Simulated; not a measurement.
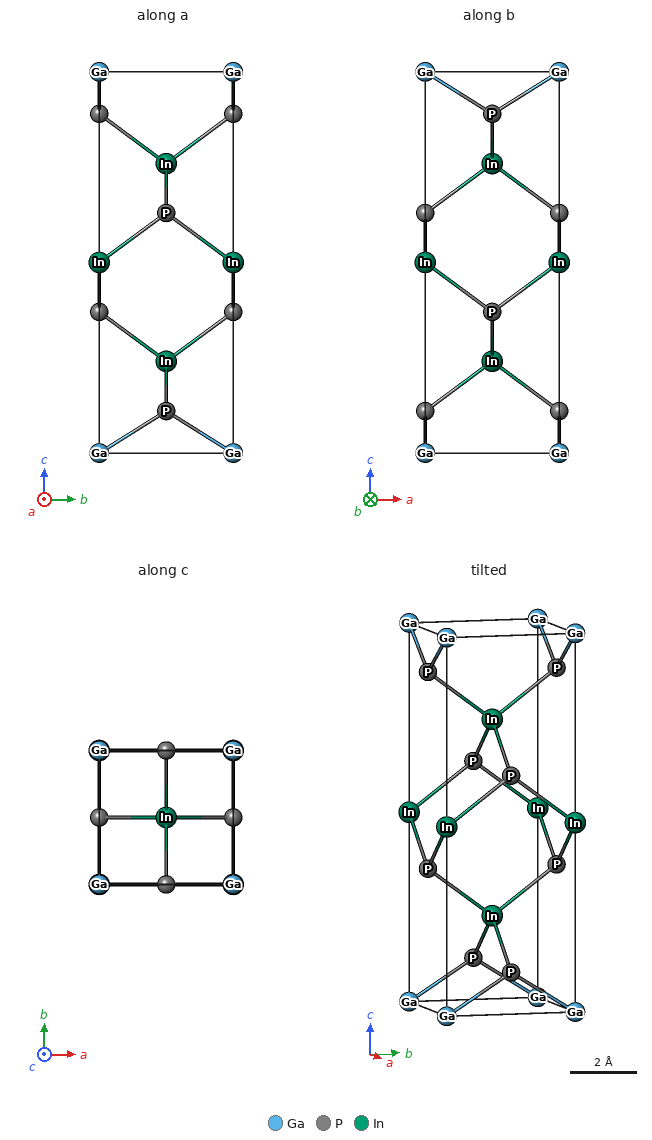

Drawn in the ball-and-stick manner and seen along the a axis, along the b axis, along the c axis and slightly off an axis. The edges of the conventional unit cell are marked.

Lattice parameters: a = 4.089 Å, b = 4.089 Å, c = 11.633 Å, α = 90.00°, β = 90.00°, γ = 90.00°. Put a along x and b in the xy plane.

**Write down what is shown as a POSCAR file, with free fractional coordinates to two decimals.**

```
Ga P In
1.0
     4.089    0.000    0.000
     0.000    4.089    0.000
     0.000    0.000   11.633
Ga P In
1 4 3
Direct
  0.00 0.00 0.00
  0.00 0.50 0.11
  0.50 0.00 0.37
  0.00 0.50 0.63
  0.50 0.00 0.89
  0.50 0.50 0.24
  0.00 0.00 0.50
  0.50 0.50 0.76
```

The model was built from a structure type filled with these elements by a generator (whether the compound takes this form wasn't checked). Earlier steps of the study, as a rule a relaxation of our own, may have changed the cell and positions, so they can lie some per cent off the listed ones. A calculation with the program used it as input.

The PBE band structure behind this (8 atoms in its input) took 16 s of wall time on 4 threads of Arm Neoverse V1, with a peak memory of 0.75 GiB. Command: `dft run input.yaml --threads 4 --pin off --max-ram 6451MiB --backend cpu --events-out ev --progress --plain --runs-dir out`. The host was shared, so the time is rough. The program was a development build.
